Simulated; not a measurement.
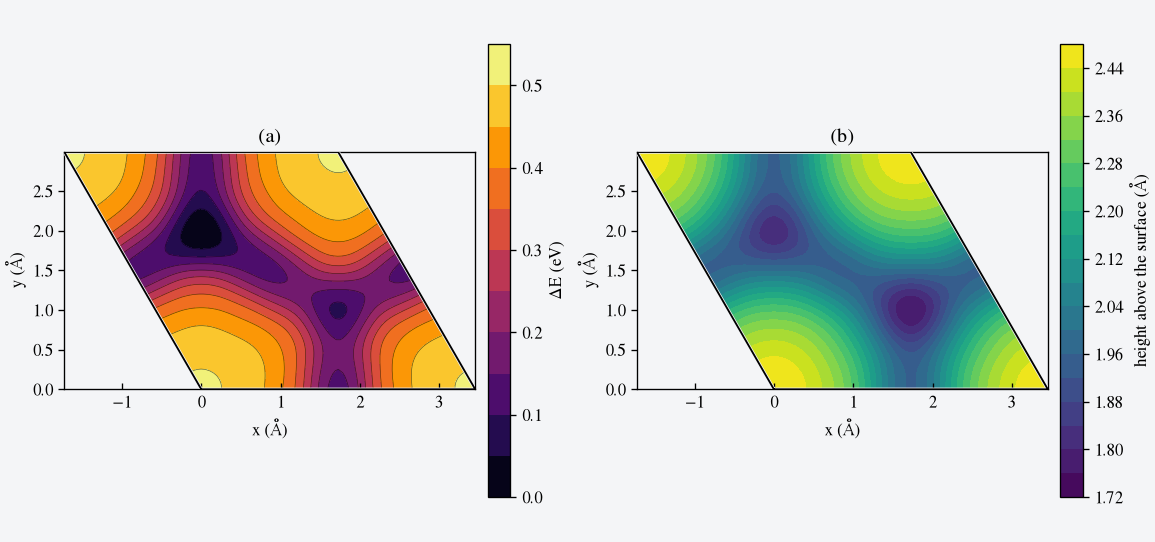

Pt on a two-dimensional sheet of Te₂W of the 1T type (3 atoms of substrate and one adsorbate in a 1 × 1 cell). Pt is moved over the surface cell; relaxed at each place: the height of the adsorbate's atoms; substrate rigid; the origin of the map has the adsorbate above Te2. Places are given modulo a cell vector. The map is drawn in real space over the plane of the surface. The grid has 6 × 6 points; 10 points were computed and 26 follow by symmetry. Energies are in eV, from the lowest grid point. With one adsorbate in each 1 × 1 cell, its nearest image is 3.5 Å away, so neighbouring adsorbates interact. The calculation used an electronic-structure code, DFT PBE+D3(BJ), scalar-relativistic, plane waves, PAW. Settings: cutoff 420 eV, k-mesh 9×9×1, gaussian smearing 0.1 eV, spin-polarised.

Panel (a) is the energy; panel (b) is the computed height above the surface, in Å.

In the figure: filled contours, the outline of one cell of the plane. Between grid points the surface is interpolated.

### How does the height above the surface vary over the map, and what is it at the lowest grid point?

It runs from 1.76 Å at a threefold hollow over a second-layer W atom, (4/6, 2/6) of the cell vectors to 2.47 Å at the top site over a surface Te atom, (0/6, 0/6) of the cell vectors. At the lowest grid point, a threefold hollow over a third-layer Te atom, (2/6, 4/6) of the cell vectors, it is 1.81 Å.

PAW datasets: the set soft_1.

Time and hardware: the run behind this (4 atoms in its input) took 27 min (wall time) on 2 threads of Arm Neoverse N1. Command: `dft run input.yaml --threads 2 --pin off --max-ram 6144MiB --backend cpu --events-out ev --progress --plain --runs-dir out`. The host was shared, so the time is rough. The program was a development build.
